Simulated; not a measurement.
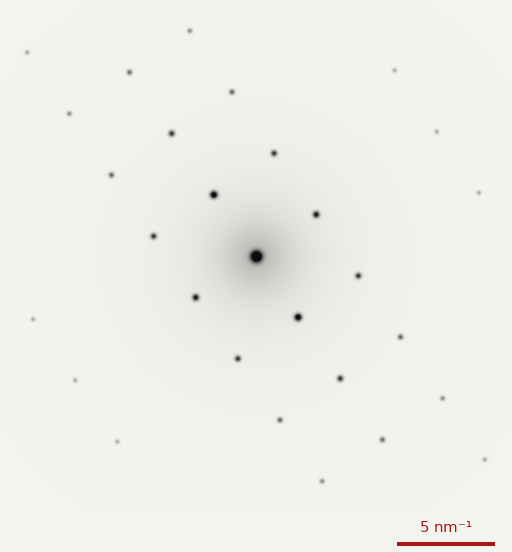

Kinematic zone-axis pattern, calculated for 300 keV electrons with B = 0.5 Å².

Phase: Lu, space group P6/mmm (No. 191), a = 5.22 Å, c = 3.27 Å (hexagonal axes). Structure: the input geometry of an electronic-structure calculation (not necessarily at equilibrium); the starting structure was generated, so it need not be a known form of this composition.

```
Lu
1.0
     5.21716    0.00000    0.00000
    -2.60858    4.51820    0.00000
     0.00000    0.00000    3.27418
Lu
3
Direct
  0.00000 0.00000 0.00000
  0.33333 0.66667 0.50000
  0.66667 0.33333 0.50000
```

Which low-index zone axis gives this pattern?

Answer. The spots form a rectangular net (close to square) whose two shortest vectors correspond to d = 2.65 Å and 2.61 Å, 90.0° apart. They index as -1 0 1 and -1 2 0, so the zone axis is ±[212] (or an equivalent direction of <212>).

Which reflections of this zone are missing, and why?

Answer. Reflections such as 2 0 -2, 3 -2 -2, 1 2 -2 are allowed by the space group alone, but for these atoms absent or too weak to see.

The run behind this (3 atoms in its input) took 7.5 s of wall time on 2 threads of Intel Xeon Platinum 8375C (Ice Lake). The host was shared, so the time is rough. The program was a development build.
